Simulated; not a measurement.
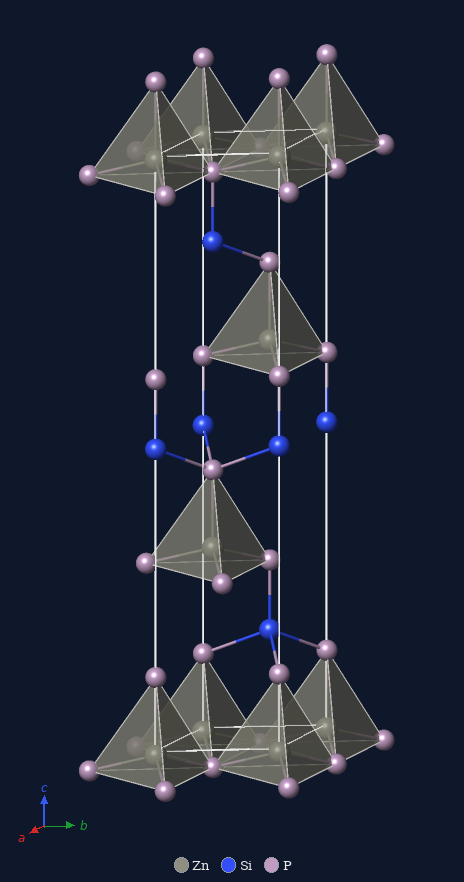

The figure gives a polyhedral picture of the atoms, viewed slightly off an axis. The edges of the conventional unit cell are marked. Some atoms of the next cells are drawn as well.

ZnSiP$_{2}$, space group R3m (No. 160), a = 3.78 Å, b = 3.78 Å, c = 18.49 Å, α = 90.00°, β = 90.00°, γ = 120.00°.

The numbers come from DFT, r2SCAN, plane waves, PAW, using wavefunction cutoff 500 eV, k-points about 0.24 Å⁻¹ apart, Fermi-Dirac smearing of 0.02 eV, no spin polarisation.

**Predict the gap.**

No gap: in this calculation bands cross the Fermi level.

**State the hydrostatic pressure.**

The computed pressure is 0.0 GPa, close to zero.

The initial geometry was a structure type filled with these elements by a generator (whether the compound takes this form wasn't checked). Earlier steps of the study may have refined or changed the cell and positions. It was run through an electronic-structure code as a DFT input.

Run time: the r2SCAN single point behind this (4 atoms in its input) needed 20 s (wall time) on 2 threads (processor not recorded). Launch command: `dft run input.yaml --threads 2 --pin off --max-ram 2211MiB --backend cpu --events-out ev --progress --plain --runs-dir out`. The program was a development build.
